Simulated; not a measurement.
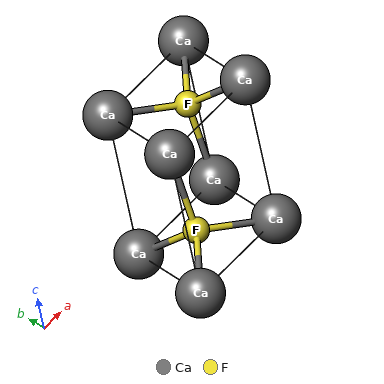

System: CaF₂, space group Fm-3m (No. 225) (cell built by us, not taken from a database). The picture shows the cell.

Input file:
```
crystal:
  lattice:
    - [0.0, 2.7195929737, 2.7195929737]
    - [2.7195929737, 0.0, 2.7195929737]
    - [2.7195929737, 2.7195929737, 0.0]
  atoms:
    - { symbol: Ca, position: [0.0, 0.0, 0.0] }
    - { symbol: F, position: [0.25, 0.25, 0.25] }
    - { symbol: F, position: [0.75, 0.75, 0.75] }
kpoints:
  mp_grid: { grid: [6, 6, 6] }
hamiltonian:
  xc: pbe
scf:
  occupations: { method: fixed }
dielectric: {}
```

Command:
```bash
dft run input.yaml --threads 4 --pin off --max-ram 7372MiB --backend cpu --events-out ev --progress --plain --runs-dir out
```

How it was computed, with an electronic-structure code: Born effective charges by linear response at the zone centre, in units of the proton charge, Cartesian axes of the given cell; DFT, PBE, plane waves, PAW. Level: PBE, no spin polarisation.

periodic directions 3; potentials PAW; wave cutoff 420 eV; k mesh 6×6×6.

What does the calculation give for the mean Born effective charge of each atom? The cases: Ca; F 1; F 2.

The largest in size is that of Ca, 2.37 e, and the charges add up to 0.00 e. The charges are isotropic.

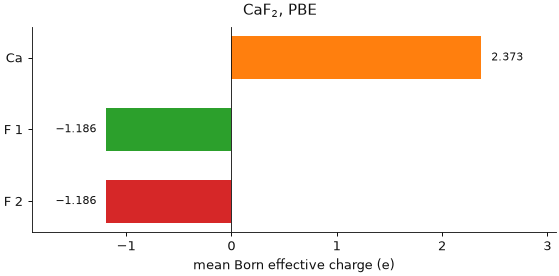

Time and hardware: the run behind this (3 atoms in its input) took 1.9 s on 4 threads of Arm Neoverse V1, with a peak memory of 0.34 GiB. The host was shared, and the program was a development build.
